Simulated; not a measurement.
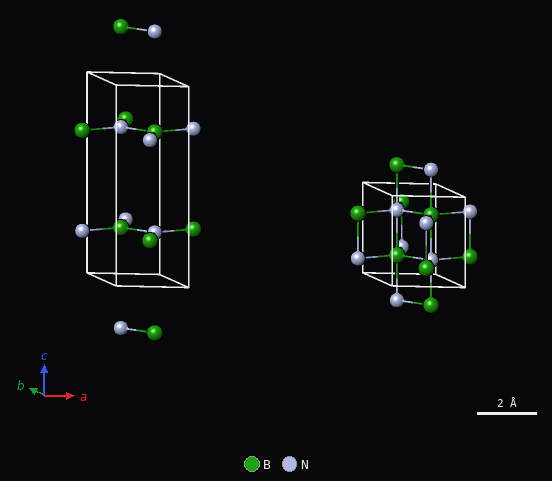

Two geometries of a crystal of BN (built on the h-MgO (five-fold) type), drawn at one scale. One is the start of a relaxation, the other its converged end. A ball-and-stick model of the cell of the calculation, seen slightly off an axis.

Level of theory: DFT, PBEsol, plane waves, PAW. Settings: plane-wave cutoff 420 eV; k-point mesh 9 × 9 × 6; occupations fermi dirac; smearing width 0.03 eV; no spin polarisation; cell and atoms relaxed; force threshold 0.01 eV/Å; at most 120 steps.

### Which geometry has the lower energy?

The left one is the relaxed one. No atom moves by more than 0.005 Å relative to the cell. The volume changes by +118.5 %, with a = b 2.527 → 2.504 Å (−0.9 %), c 3.158 → 7.023 Å (+122.4 %). Near-neighbour distances that change, for instance: B–N 1.579 → 3.511 Å, B–B 2.150 → 3.797 Å, B–N 1.459 → 1.446 Å. Bonds break: B–N (1.58 → 3.51 Å). The space group stays P6_3/mmc (No. 194). The energy falls by 7.671 eV per cell of the calculation in 36 accepted moves (44 points after the start). All forces vanish by symmetry, so only the cell relaxes. Pressure: 203.10 GPa at the start and 0.01 GPa at the end. The SCF was repeated 8 times at an unchanged geometry on a basis and grid sized afresh for the cell, which shifted the energy by 0.946 eV per cell of the calculation at most.

Cost: the PBEsol relaxation behind this (4 atoms in its input) took 31 s of wall time on 2 threads of Arm Neoverse V1, with a peak memory of 0.31 GiB. The command was `dft run input.yaml --threads 2 --pin off --max-ram 2211MiB --backend cpu --events-out ev --progress --plain --runs-dir out`. The host was shared, and the program was a development build.
